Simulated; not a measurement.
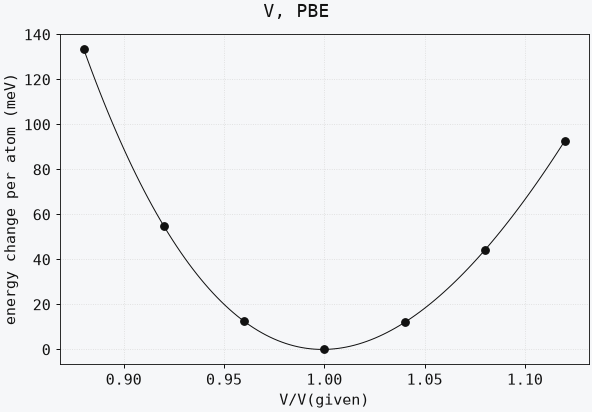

The plot gives the computed energy change per atom against V/V(given) for V, space group Fm-3m (No. 225).

Starting cell:
```
CELL_PARAMETERS angstrom
0.00000 1.90857 1.90857
1.90857 0.00000 1.90857
1.90857 1.90857 0.00000
ATOMIC_POSITIONS crystal
V 0.00000 0.00000 0.00000
```

Method: plane-wave DFT, scalar-relativistic PAW made under PBE with cores redone for the functional, no dispersion; the given relaxed cell is scaled uniformly, energy at zero smearing counts from the unscaled cell, pressure at the given Fermi-Dirac smearing is positive in compression. Level: PBE, spin-polarised. The state reached is without moments.

| setting | value |
| --- | --- |
| wave cutoff | 420 eV |
| smearing width | 0.05 eV |
| k mesh | 23×23×23 |

V(given) is 13.90 Å³/atom.

From this curve and the settings, what does the calculation give for the pressure at the same points?

The pressure falls from 28.71 GPa at V/V(given) 0.88 to −16.02 GPa at 1.12, and changes sign near 1.00.

```csv
V/V(given),pressure (GPa)
0.88,28.71
0.92,17.21
0.96,7.73
1.00,-0.06
1.04,-6.46
1.08,-11.71
1.12,-16.02
```

Cost: 7 timed runs behind this (PBE equation of state) took 1.1 to 1.5 s of wall time each (median 1.3 s), on 2 threads of Intel Xeon 6975P-C (Granite Rapids). Launch command: `dft run input.yaml --threads 2 --pin off --max-ram 6144MiB --backend cpu --events-out ev --progress --plain --runs-dir out`. The hosts were shared with other jobs. The program was a development build.
